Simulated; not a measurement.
# In3GaAs4: what the fields show

```cif
data_structure
_symmetry_space_group_name_H-M 'P 1'
_symmetry_Int_Tables_number 1
_cell_length_a 5.9996
_cell_length_b 5.9996
_cell_length_c 11.9809
_cell_angle_alpha 90.000
_cell_angle_beta 90.000
_cell_angle_gamma 90.000
_cell_volume 431.25
loop_
_atom_site_label
_atom_site_type_symbol
_atom_site_fract_x
_atom_site_fract_y
_atom_site_fract_z
_atom_site_occupancy
Ga1 Ga 0.00000 0.00000 0.00000 1
Ga2 Ga 0.50000 0.50000 0.50000 1
As1 As 0.23709 0.23709 0.11992 1
As2 As 0.73709 0.73709 0.61992 1
In1 In 0.00000 0.50000 0.25000 1
In2 In 0.50000 0.00000 0.75000 1
As3 As 0.26291 0.73709 0.38008 1
As4 As 0.76291 0.23709 0.88008 1
In3 In 0.00000 0.00000 0.50000 1
In4 In 0.50000 0.50000 0.00000 1
As5 As 0.26291 0.26291 0.61992 1
As6 As 0.76291 0.76291 0.11992 1
In5 In 0.50000 0.00000 0.25000 1
In6 In 0.00000 0.50000 0.75000 1
As7 As 0.73709 0.26291 0.38008 1
As8 As 0.23709 0.76291 0.88008 1
```

Space group I-42m; started from the ordered alloy on zincblende lattice prototype, which need not be the ambient phase; computed pressure about 2 GPa in this cell.

All numbers below come from DFT, PBE, plane waves, PAW.

In a PAW calculation such maps are meaningful between the atoms, not at the nuclei.

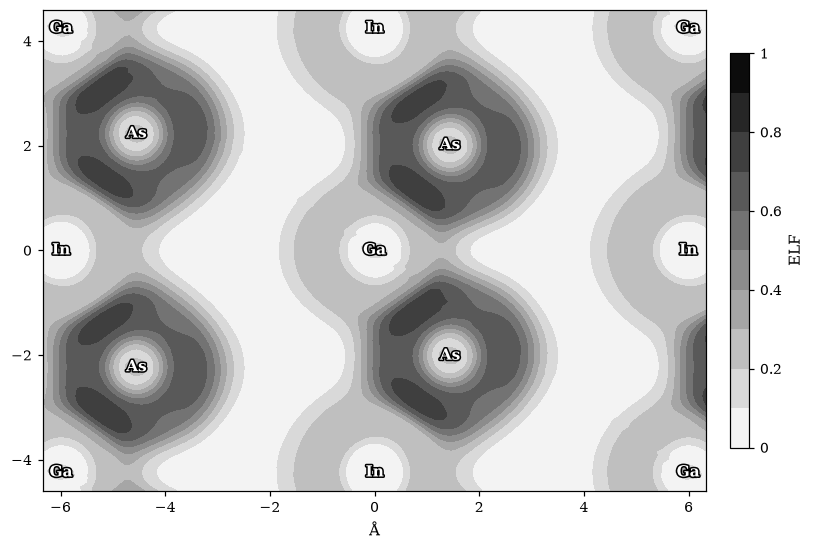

Figure 1. ELF on the (11̄0) plane of the conventional cell.

What do the fields say about this system?

Answer. The section cuts through Ga, As and In sites.
Ga–As (2.47 Å): the ELF peaks at about 0.75 between the atoms: a shared electron pair.
In–As (2.65 Å): the ELF peaks at about 0.75 between the atoms: a covalent bond.
The features right at Ga lie inside the PAW spheres, where the map follows smoothed inner orbitals and isn't to be read closely.

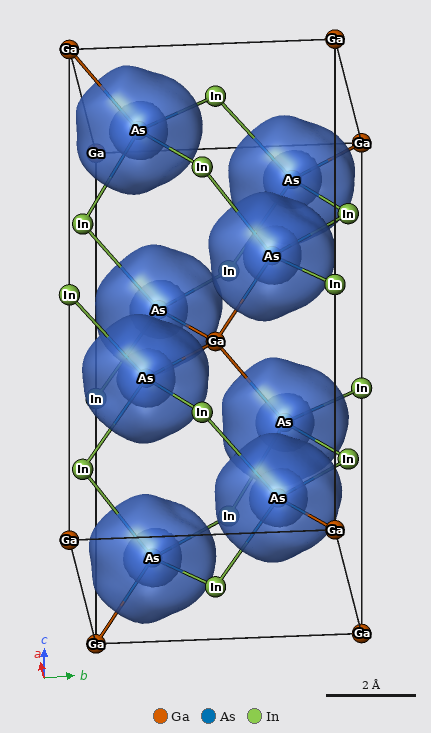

Figure 2. Isosurface of the electron localisation function at 0.55 (blue), seen at an oblique angle. Only the valence region is drawn (cores and ρ < 0.01 e/Å³ removed). Sticks mark near contacts.

Identify the bonds, lone pairs and shells in this picture.

Answer. At this value the surface marks out eight regions on As in which the atom's valence shell and bonds are merged, counted in one cell of 16 atoms. Regions shared between cells count once. Along the contacts the grid gives the following. In–As (2.63 Å): the ELF peaks at about 0.75 between the atoms; a shared electron pair.

The PBE band structure behind this (8 atoms in its input) took 30 s (wall time) on 4 threads of Arm Neoverse V2, with a peak memory of 1.2 GiB. Command: `dft run input.yaml --threads 4 --pin off --max-ram 6451MiB --backend cpu --events-out ev --progress --plain --runs-dir out`. The host was shared, so the time is rough. The program was a development build.
